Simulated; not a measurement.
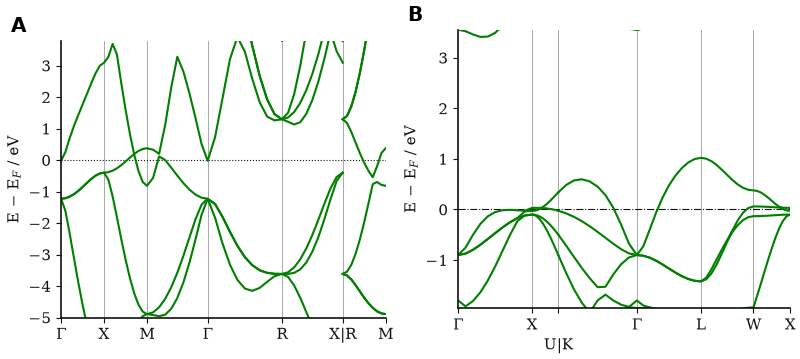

Two computed band structures (energies from the Fermi level, put mid-gap where there is a gap).

Match each plot to its system.
1. MgSe, space group Pm-3m (No. 221), 2 atoms in the cell, CsCl type; PBE, the program
2. HgI₂, space group Fm-3m, 3 atoms in the cell, fluorite type; PBE, the program

A is 1 (MgSe: metal, path Γ–X–M–Γ–R–X|R–M); B is 2 (HgI₂: metal, path Γ–X–U|K–Γ–L–W–X).

Timing: of two timed runs behind this (PBE band structure), the shorter took 1.2 s of wall time and the longer 3.7 s, on 2 threads of Arm Neoverse V1. Shared hosts; development build.
